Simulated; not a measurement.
Ge (Cmce, No. 64): the end point of a relaxation with the program, DFT PBE, scalar-relativistic, plane waves, PAW; the starting structure was generated, so it need not be a known form of this composition.

```xyz
8
Lattice="5.0453 0.0000 0.0000 0.0000 8.3586 0.0000 0.0000 0.0000 4.0673" Properties=species:S:1:pos:R:3 pbc="T T T"
Ge    2.5227    2.9313    0.5373
Ge    2.5227    7.1106    1.4964
Ge    2.5227    5.4273    3.5300
Ge    2.5227    1.2480    2.5709
Ge    0.0000    7.1106    0.5373
Ge    0.0000    2.9313    1.4964
Ge    0.0000    1.2480    3.5300
Ge    0.0000    5.4273    2.5709
```

> What will a HAADF-like image along [001] show? Simulation: incoherent imaging, intensity Z^1.7 per atom, probe width 0.81 Å, thin sample. The probe carries 25 % of its weight in a tail 2.5 times as wide. Shot noise was added.

The columns repeat on a rectangular net of 2.52 × 4.18 Å (plane group p2mm). All columns are alike (Ge). The shortest distance between visible columns is 1.68 Å in projection. Along the beam the structure repeats every 4.07 Å (by the cell; the image doesn't show it).

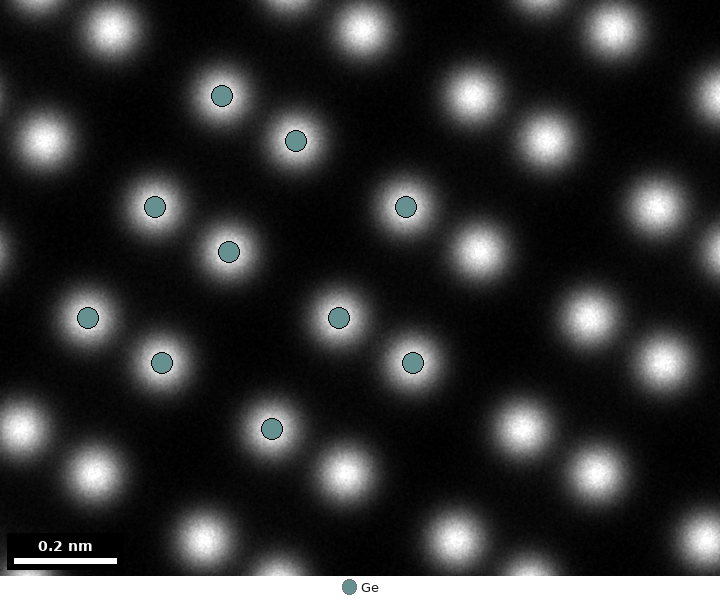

The simulated image, with the columns of the model marked in one corner.

Time and hardware: the PBE cell relaxation behind this (4 atoms in its input) took 7.3 min of wall time on one thread (processor not recorded). The program was a development build.
